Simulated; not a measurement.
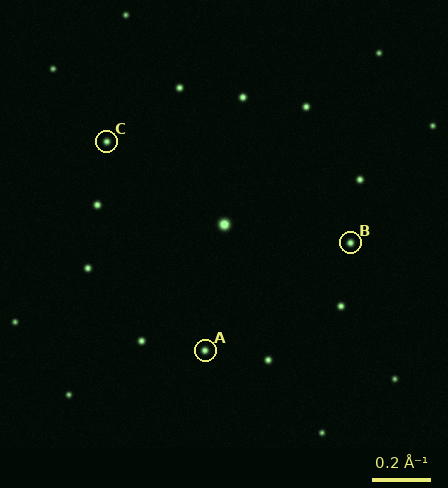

The pattern is a kinematic simulation for 200 kV electrons (no multiple scattering; isotropic B = 0.8 Å²). The zone axis points towards the electron source and the pattern is seen from the source side.

The sample is Co, space group Pm-3n (No. 223), a = 4.463 Å. Structure: the end point of a relaxation with the program, DFT, BLYP, plane waves (420 eV) with PAW, scalar-relativistic; the starting structure was generated, so it need not be a known form of this composition.

Spot A is indexed -2 0 0 and spot B 0 -2 0.

### What are the indices of the remaining marked spot?

C = −(1/2)A − B = 1 2 0 (d = 1.996 Å).

### Find the zone axis.

The cross product of A and B is parallel to [001]; every spot obeys hu + kv + lw = 0.

The BLYP relaxation behind this (8 atoms in its input) took 8.5 s of wall time on 4 threads of Arm Neoverse V2, with a peak memory of 0.52 GiB. The host was shared, so the time is rough. The program was a development build.
